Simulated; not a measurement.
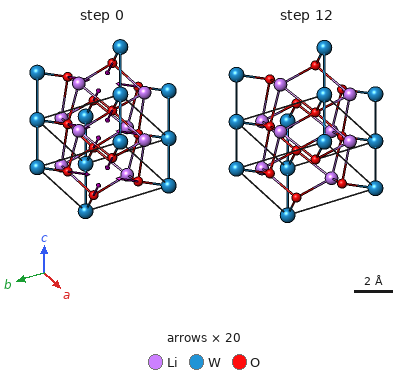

The structure of a crystal of Li$_{2}$WO$_{4}$ (built on the K2PdCl4-123 type type) before (left) and after (right) a relaxation, at one scale. The purple arrows give the displacements (the part carried along by the change of the cell is left out), 20 times their true length.

A ball-and-stick model of the cell of the calculation, repeated 1 × 1 × 2 with one cell outlined, seen from a free direction.

All numbers below come from DFT, PBEsol, plane waves, PAW. Settings: plane-wave cutoff 420 eV; k-point mesh 4 × 4 × 8; occupations fermi dirac; smearing width 0.03 eV; no spin polarisation; cell and atoms relaxed; force threshold 0.01 eV/Å; at most 120 steps.

Question: Summarise the run.

Answer: The largest moves relative to the cell, 0.063 Å, are those of O atoms. Li and W stay in place. The volume changes by +11.0 %, with a = b 5.127 → 5.421 Å (+5.7 %), c 2.976 → 2.955 Å (−0.7 %). Near-neighbour distances that change, for instance: O–W 1.684 → 1.843 Å, Li–O 2.349 → 2.421 Å, W–W 2.976 → 2.955 Å. Bond angles that change, for instance: Li–O–Li 101.0° → 104.7°, Li–O–Li 78.6° → 75.2°, Li–O–Li 173.7° → 176.5°. The space group stays P4/mmm (No. 123). Over 9 accepted moves (12 points after the start) the energy falls by 2.804 eV per cell of the calculation. Largest force component: 6.9 eV/Å at the start, 0.0004 eV/Å at the end. The pressure goes from 46.23 to 0.01 GPa. The SCF was repeated 3 times at an unchanged geometry on a basis and grid sized afresh for the cell, which shifted the energy by 46.9 meV per cell of the calculation at most.

The PBEsol relaxation behind this (7 atoms in its input) took 19 s on 4 threads of Arm Neoverse V1, with a peak memory of 0.44 GiB. Command: `dft run input.yaml --threads 4 --pin off --max-ram 4608MiB --backend cpu --events-out ev --progress --plain --runs-dir out`. The host was shared, so the time is rough. The program was a development build.
